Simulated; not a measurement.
Run report: AlN, GW calculation

The run: GW calculation of AlN (P6₃/mmc, 4 atoms in the cell). Method and program: G0W0 on PBE, plane waves, PAW, no spin polarisation.

The structure was built on a prototype by a generator. The geometry comes from this level: r2SCAN. It belongs to a series of runs on one base structure; here: bands and screening cutoff.

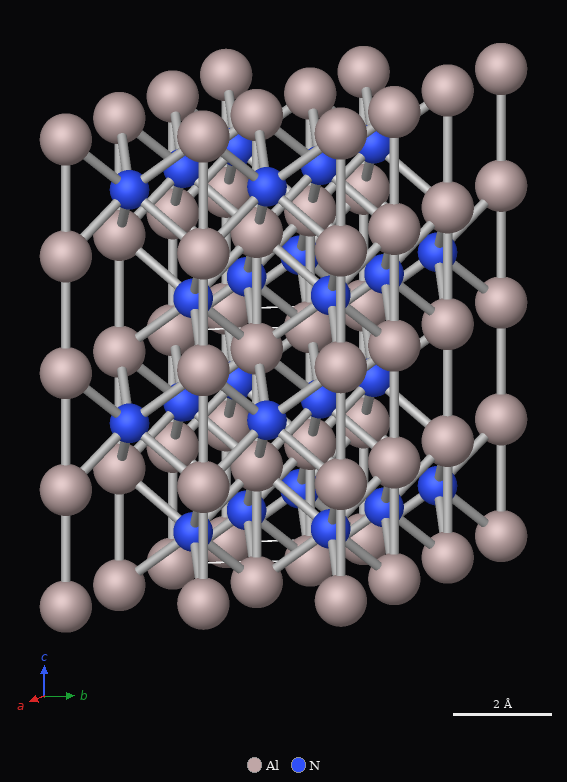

*The input geometry (ball-and-stick view of the cell of the calculation, repeated 3 × 2 × 2, seen slightly off an axis).*

Near neighbours in the crystal (not all of them lie inside the picture): Al has 2 Al at 2.42 Å and 6 N at 2.03 Å; N has 6 Al at 2.03 Å.

Key numbers:

- outcome: converged
- space group (tolerance 0.01 Å): P6₃/mmc (194)
- electrons treated: 16
- free energy: −1847.1746 eV
- Fermi energy: 11.048 eV
- gap on the k-point mesh: 5.01 eV
- quasiparticle gap on the mesh: 6.53 eV
- hardware: 2 threads of Intel Xeon @ 2.90GHz (Ice Lake), 192 GiB of memory available, shared host
- wall time: 44 s (CPU time 80 s)
- peak memory: 0.39 GiB

Remarks:

The GW levels are not extrapolated in basis or mesh.

Input:
```yaml
crystal:
  lattice:
    - [2.8328531113, 0.0, 0.0]
    - [-1.4164265556, 2.4533227596, 0.0]
    - [0.0, 0.0, 4.8410108371]
  atoms:
    - { symbol: Al, position: [0.0, 0.0, 0.0] }
    - { symbol: Al, position: [0.0, 0.0, 0.5] }
    - { symbol: "N", position: [0.3333333333, 0.6666666667, 0.25] }
    - { symbol: "N", position: [0.6666666667, 0.3333333333, 0.75] }
kpoints:
  mp_grid: { grid: [6, 6, 4] }
hamiltonian:
  xc: pbe
scf:
  occupations: { method: fixed }
gw:
  n_empty_bands: 126
  ecut_chi: 140
  qp_bands: [v2, c2]
  qp_kpoints: band_edges
  screening: { model: contour_deformation }
```

Launched with:
```bash
dft run input.yaml --threads 2 --pin off --max-ram 3686MiB --backend cpu --events-out ev --progress --plain --runs-dir out
```

Log:
```
Engine: dft, x86_64-unknown-linux-gnu
Pseudopotentials: kind: paw
Pseudopotential: Al, paw, valence charge 3, recommended cutoff 420 eV (normal), Al.paw
Pseudopotential: N, paw, valence charge 5, recommended cutoff 420 eV (normal), N.paw
Functional definition: PBE
  parameter kappa = 0.804
  parameter beta = 0.06672455060314922
  exchange = pbe_x(kappa = kappa, mu = beta*pi^2/3)
  correlation = pbe_c(beta = beta)
Crystal: 4 atoms, lattice volume = 33.645 Å³
Basis set: ecut = 420 eV, 665 PW (Γ)
Bands: 12, of which v1, the nominal top of the filled ones, is band 8 counted from 1 (7 counted from 0)
Symmetry: 24 space group operations
Space group: P63/mmc (ITA 194), of the structure as read, at distance tolerance 3.2e-5 Å
k-points: 21 of 144
Non-local potential: Al, projectors of the file, l = 0: 2, l = 1: 2, l = 2: 1
Non-local potential: N, projectors of the file, l = 0: 2, l = 1: 2, l = 2: 1
PAW form: soft (Blöchl's): semilocal exchange-correlation on the pseudo side does not see the compensation charge
PAW one-centre angular grid: Al, 110 points (default); XC on 64 Gauss nodes
PAW one-centre angular grid: N, 110 points (default); XC on 64 Gauss nodes
Initial density: superposition of atomic densities (neutral atoms: chi_scale 0, normalization atom), corrected by the library's trained network
Initial wavefunctions: pseudopotential atomic-orbital guess
Functional: x = pbe(κ = 0.804, μ = 0.2195149727645171), c = pbe(β = 0.06672455060314922)
SCF iter   1: F=—  HF=-1847.175307 eV  |F-HF|=—  |Δ(HF+E_count)|=         —  Δρ=3.61e-3  dr2=3.62e-3  ethr=1.77e-3  ⟨swp⟩=5.0  Hψ=1411  notcnv=0  defer=35
preconditioner: auto → none  [insulator: Δε(μ)=4.970 eV  Ē_g=14.340 eV  n_scr=2 (ndim 8)  ℏωp=25.6 eV  f_vac=0.000  ε∞_Penn≈4.2]
SCF iter   2: F=—  HF=-1847.174598 eV  |F-HF|=—  |Δ(HF+E_count)|=   7.08e-4  Δρ=1.58e-3  dr2=4.44e-4  ethr=2.26e-5  ⟨swp⟩=2.6  Hψ=603  notcnv=0  defer=39
SCF iter   3: F=—  HF=-1847.174562 eV  |F-HF|=—  |Δ(HF+E_count)|=   3.68e-5  Δρ=6.41e-4  dr2=4.48e-5  ethr=2.77e-6  ⟨swp⟩=2.0  Hψ=395  notcnv=0  defer=37
SCF iter   4: F=—  HF=-1847.174604 eV  |F-HF|=—  |Δ(HF+E_count)|=   4.27e-5  Δρ=7.76e-5  dr2=5.47e-7  ethr=2.80e-7  ⟨swp⟩=2.0  Hψ=420  notcnv=0  defer=13
iter 5 did not close the SCF: its close was put off for the readings that it lacked (scf_convergence_deferred on its scf_iter line)
SCF iter   5: F=-1847.174605 eV  HF=-1847.174605 eV  |F-HF|=5.16e-9  |Δ(HF+E_count)|=   1.09e-6  Δρ=4.58e-6  dr2=2.02e-9  ethr=3.42e-9  ⟨swp⟩=2.9  Hψ=452  notcnv=0  defer=15
SCF iter   6: F=-1847.174605 eV  HF=-1847.174605 eV  |F-HF|=1.61e-11  |Δ(HF+E_count)|=   5.47e-9  Δρ=4.53e-7  dr2=2.10e-11  ethr=1.26e-11  ⟨swp⟩=3.5  Hψ=1341  notcnv=0
SCF 1 converged in 6 iterations: F = -1847.174605 eV  dr2 = 2.10e-11
  greatest PAW one-centre occupation: 0.784 electrons in one spin orbital (limit 2), on the N atom at site 3 (counted from 0), in its partial waves of l = 0
```

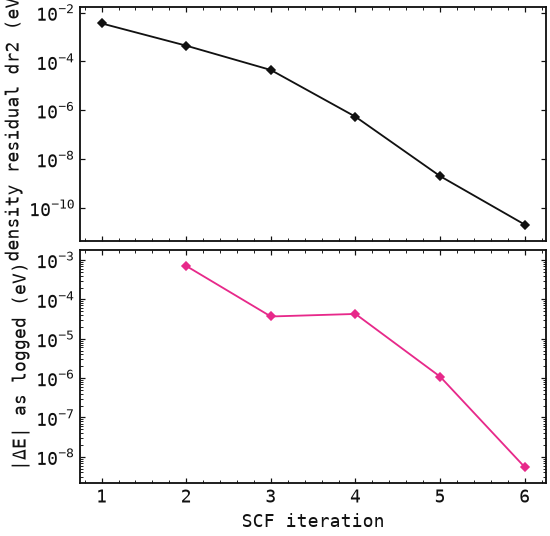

*Convergence of the self-consistent field: density residual dr2 and size of the energy change against the SCF iteration.*

The residual falls at every step.

```
NSCF: frozen V_eff on 21 k-points
G₀W₀ screening: q 1/21
G₀W₀ screening: q 2/21 (q-point 17)
G₀W₀ screening: q 3/21 (q-point 5)
G₀W₀ screening: q 4/21 (q-point 8)
G₀W₀ screening: q 5/21 (q-point 14)
G₀W₀ screening: q 6/21 (q-point 16)
G₀W₀ screening: q 7/21 (q-point 18)
G₀W₀ screening: q 8/21 (q-point 4)
G₀W₀ screening: q 9/21 (q-point 6)
G₀W₀ screening: q 10/21 (q-point 7)
G₀W₀ screening: q 11/21 (q-point 9)
G₀W₀ screening: q 12/21 (q-point 11)
G₀W₀ screening: q 13/21
G₀W₀ screening: q 14/21 (q-point 15)
G₀W₀ screening: q 15/21 (q-point 20)
G₀W₀ screening: q 16/21 (q-point 10)
G₀W₀ screening: q 17/21 (q-point 12)
G₀W₀ screening: q 18/21 (q-point 2)
G₀W₀ screening: q 19/21
G₀W₀ screening: q 20/21 (q-point 21)
G₀W₀ screening: q 21/21 (q-point 3)
G₀W₀ self-energy: k 1/15
G₀W₀ self-energy: k 2/15
G₀W₀ self-energy: k 3/15
G₀W₀ self-energy: k 4/15
G₀W₀ self-energy: k 5/15
G₀W₀ self-energy: k 6/15
G₀W₀ self-energy: k 7/15
G₀W₀ self-energy: k 8/15
G₀W₀ self-energy: k 9/15
G₀W₀ self-energy: k 10/15
G₀W₀ self-energy: k 11/15
G₀W₀ self-energy: k 12/15
G₀W₀ self-energy: k 13/15
G₀W₀ self-energy: k 14/15
G₀W₀ self-energy: k 15/15
SCF converged after 6 iterations
Free energy (F): -1847.174605 eV
Harris-Foulkes:  -1847.174605 eV  (|F-HF|=1.61e-11)
Internal energy: -1847.174605 eV  (E = F + TS)
E sigma→0 (E₀):  -1847.174605 eV
Fermi energy:    11.048094 eV
--- Per-component energies (eV) ---
  E_band       = 73.498453
  E_kinetic    = 324.659410
  E_local      = -342.652061  (includes V_loc(G=0)·N_el)
  E_nonlocal   = 108.905325
  E_hartree    = 123.913386
  E_xc         = -206.058630
  E_vxc        = -219.346284  (∫ρ·V_xc dr)
  E_paw        = -1189.686301  (= ΣΔE_a)
  E_vpaw       = -45.894916  (= ΣTr[D̂ρ^β])
  E_aug_tail   = 0.000194  (compensation charges beyond the density's cutoff)
  E_ewald      = -666.255929
  E_smearing   = -0.000000  (= −TS)
  E_closure    = 0.000000  (closes the sum)
  Σ components = -1847.174605   (vs F -1847.174605, Δ=0.00e0)
--- Band table (eV; the first three rows and the last of 21) ---
  k-point 0: bands = ["-6.4515", "-3.5327", "2.4578", "10.1874", "10.1874", "10.4920", "11.0481", "11.0481", "16.2165", "17.4291", "19.9732", "23.5102"]
  k-point 1: bands = ["-6.1602", "-4.2022", "3.6176", "8.9389", "10.3075", "10.3075", "10.9164", "10.9164", "17.1017", "17.5467", "20.2885", "22.8641"]
  k-point 2: bands = ["-5.3351", "-5.3351", "6.1457", "6.1457", "10.6064", "10.6064", "10.6064", "10.6064", "17.6828", "17.6828", "21.4649", "21.4649"]
  k-point 20: bands = ["-2.3935", "-2.3935", "4.7614", "4.7614", "4.8850", "4.8850", "9.4281", "9.4281", "17.5791", "17.5791", "20.0142", "20.0142"]
--- G₀W₀: contour deformation, 6 samples at zero and on the imaginary axis and 1 off it, 144 q-points, 126 empty bands' worth ---
  eigenvalues of the whole cell's RPA ε∞ on this k-mesh (on a slab, of 1 + 4πα/V) = 5.0555, 5.0619, 5.0619; static W/v taken at q = 0 is 0.197618
  bands read: the sum over 134 bands ends inside a degenerate multiplet in 1 slot, whose members it reads at an even weight; the widest, k=0: bands 134 to 135 (counted from 1) at 1/2 each
  gw.qp_kpoints: band_edges: 15 of 21 stored k-points solved, in 1 pass; an edge of the gap read off the rows below is read off those points alone
    valence top: of the k-points left out ik 13 came nearest to being solved in a further pass, in band 8 (counted from 1, as in the quasiparticle table): it holds the edge there only if its correction is more favourable than any solved in that band by at least 1.228 eV; those differ by 0.361 eV
    conduction bottom: of the k-points left out ik 16 came nearest to being solved in a further pass, in band 9 (counted from 1, as in the quasiparticle table): it holds the edge there only if its correction is more favourable than any solved in that band by at least 0.782 eV; those differ by 0.498 eV
    ik  band        ε_KS         Σx   Σc(E_QP)       V_xc       Z   E_QP_lin       E_QP  E_QP is
     0     7     11.0481   -22.1262     2.9603   -18.4665  0.7963    10.3456    10.3487  root
     0     8     11.0481   -22.1262     2.9603   -18.4665  0.7963    10.3456    10.3487  root
     0     9     16.2165   -12.2143    -4.5512   -17.7942  0.8135    17.2514    17.2452  root
     0    10     17.4291    -9.2556    -4.6843   -14.7809  0.8237    18.2744    18.2701  root
     1     7     10.9164   -22.0514     2.9973   -18.3357  0.7959    10.1947    10.1980  root
     1     8     10.9164   -22.0514     2.9973   -18.3357  0.7959    10.1947    10.1980  root
     1     9     17.1017   -12.0733    -4.7248   -17.8777  0.8097    18.1886    18.1813  root
     1    10     17.5467    -9.4036    -4.7341   -15.0054  0.8222    18.4190    18.4144  root
     2     7     10.6064   -21.8801     3.0794   -18.0400  0.7950     9.8419     9.8457  root
     2     8     10.6064   -21.8801     3.0794   -18.0400  0.7950     9.8419     9.8457  root
     2     9     17.6828   -10.2330    -4.8409   -16.0396  0.8164    18.6545    18.6485  root
     2    10     17.6828   -10.2330    -4.8409   -16.0396  0.8164    18.6545    18.6485  root
     3     7     10.2671   -21.6869     2.9186   -18.0286  0.7963     9.5238     9.5274  root
     3     8     10.7847   -21.9533     3.0232   -18.1965  0.7956    10.0477    10.0512  root
     3     9     17.3825   -11.1793    -4.7274   -16.9188  0.8120    18.4011    18.3946  root
     3    10     18.6393    -8.4063    -4.8717   -14.1472  0.8216    19.5135    19.5085  root
     4     7      9.7965   -21.5819     3.2478   -17.4780  0.7930     8.9352     8.9405  root
     4     8     10.5975   -21.8631     3.0631   -18.0416  0.7952     9.8352     9.8390  root
     4     9     17.9575   -11.3585    -4.8853   -17.3448  0.8083    19.0667    19.0585  root
     4    10     18.8636    -8.8559    -4.9566   -14.7343  0.8177    19.7913    19.7855  root
     5     7     10.1779   -21.6964     3.1572   -17.7280  0.7942     9.3621     9.3666  root
     5     8     10.1779   -21.6964     3.1572   -17.7280  0.7942     9.3621     9.3666  root
     5     9     18.7299   -10.2308    -5.0773   -16.3858  0.8104    19.8159    19.8076  root
     5    10     18.7299   -10.2308    -5.0773   -16.3858  0.8104    19.8159    19.8076  root
     6     7      9.2909   -21.0128     3.0719   -17.0831  0.7949     8.4278     8.4331  root
     6     8     10.2164   -21.7008     3.1540   -17.7440  0.7941     9.4091     9.4135  root
     6     9     17.1080    -6.7260    -4.5761   -11.9421  0.8367    17.7502    17.7479  root
     6    10     17.9565    -9.3031    -4.8649   -15.0758  0.8190    18.8697    18.8642  root
     7     7      9.2078   -21.2168     3.1478   -17.1976  0.7938     8.3310     8.3365  root
     7     8      9.9739   -21.6217     3.2006   -17.5899  0.7936     9.1378     9.1427  root
     7     9     16.8653    -8.8555    -4.6166   -14.3214  0.8287    17.7188    17.7145  root
     7    10     17.6511    -6.9972    -4.6676   -12.3611  0.8330    18.3503    18.3474  root
     8     7      9.4533   -21.5118     3.3152   -17.3066  0.7920     8.5574     8.5633  root
     8     8      9.4533   -21.5118     3.3152   -17.3066  0.7920     8.5574     8.5633  root
     8     9     17.4059    -8.6541    -4.6932   -14.2139  0.8272    18.2771    18.2725  root
     8    10     17.4059    -8.6541    -4.6932   -14.2139  0.8272    18.2771    18.2725  root
     9     7      8.4898   -21.4465     3.5464   -16.9146  0.7881     7.4963     7.5044  root
     9     8      9.9437   -21.6121     3.2162   -17.5629  0.7933     9.1058     9.1107  root
     9     9     16.4009    -6.7070    -4.4485   -11.7589  0.8396    17.0062    17.0043  root
     9    10     17.4242    -9.6460    -4.6254   -15.2517  0.8231    18.4104    18.4045  root
    10     7      8.6680   -21.4449     3.5021   -16.9742  0.7890     7.6917     7.6994  root
    10     8      9.6863   -21.5438     3.2657   -17.4158  0.7927     8.8187     8.8241  root
    10     9     16.0582    -9.0722    -4.4342   -14.3231  0.8314    16.8786    16.8749  root
    10    10     16.8737    -6.7296    -4.5288   -11.8906  0.8377    17.5081    17.5059  root
    11     7      9.1387   -21.4642     3.3877   -17.1551  0.7909     8.2108     8.2173  root
    11     8      9.1387   -21.4642     3.3877   -17.1551  0.7909     8.2108     8.2173  root
    11     9     16.7023    -8.9602    -4.5490   -14.3619  0.8288    17.5593    17.5551  root
    11    10     16.7023    -8.9602    -4.5490   -14.3619  0.8288    17.5593    17.5551  root
    17     7      9.1932   -21.1676     3.2075   -17.0791  0.7929     8.3065     8.3122  root
    17     8      9.1932   -21.1676     3.2075   -17.0791  0.7929     8.3065     8.3122  root
    17     9     17.3256    -8.3200    -4.6610   -13.8083  0.8281    18.1571    18.1529  root
    17    10     17.3256    -8.3200    -4.6610   -13.8083  0.8281    18.1571    18.1529  root
    18     7      7.2436   -20.5208     3.5709   -15.8891  0.7858     6.1723     6.1828  root
    18     8      7.2436   -20.5208     3.5709   -15.8891  0.7858     6.1723     6.1828  root
    18     9     16.3614    -8.4627    -4.5697   -13.8961  0.8381    17.2293    17.2251  root
    18    10     21.0188    -8.1254    -5.5410   -14.7233  0.8021    22.0867    22.0756  root
    20     7      9.4281   -21.3405     3.1703   -17.3157  0.7933     8.5684     8.5736  root
    20     8      9.4281   -21.3405     3.1703   -17.3157  0.7933     8.5684     8.5736  root
    20     9     17.5791    -7.4478    -4.7345   -12.9355  0.8300    18.3358    18.3322  root
    20    10     17.5791    -7.4478    -4.7345   -12.9355  0.8300    18.3358    18.3322  root
```

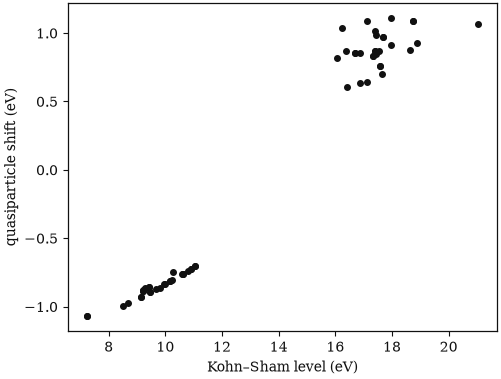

*Quasiparticle corrections (linearised) against the Kohn–Sham levels, for the bands and k-points computed.*

On this mesh the gap goes from 5.01 to 6.53 eV.
